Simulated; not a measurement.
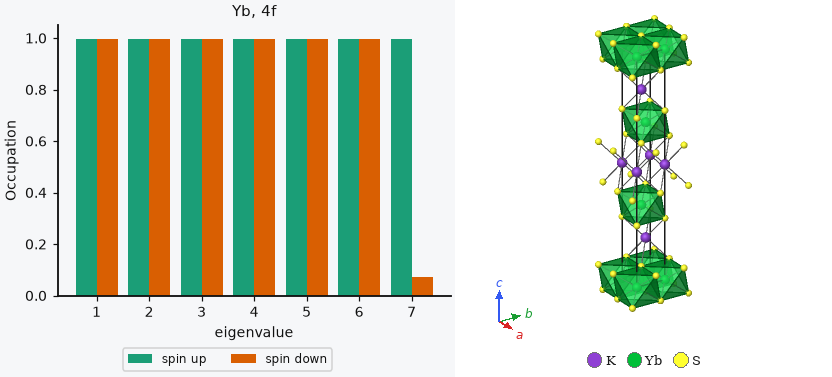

Eigenvalues of the local occupation matrix of the f shell (Löwdin-orthogonalised atomic projectors). The structure is drawn too. System: KYbS2, space group R-3m, 4 atoms in the cell, NaFeO2 type. Method: DFT PBE+U, scalar-relativistic, plane waves, PAW, Ueff = 7 eV on Yb f, spin-polarised, 6×6×6 k mesh, 420 eV cutoff.

Counting eigenvalues over 0.6 as filled, Yb has 13 filled f states (f¹³), 7 up and 6 down; the eigenvalues sum to 13.0. The small eigenvalues come from mixing with neighbours' orbitals.

Start of the run: from atoms, symmetry kept, no search. Such runs often end in metastable states, so this need not be the lowest one. Spin-orbit coupling is left out, which matters for Yb.

The run behind this (4 atoms in its input) took 9.5 s (wall time) on 4 threads of Arm Neoverse V1, with a peak memory of 0.58 GiB. The host was shared, so the time is rough. The program was a development build.
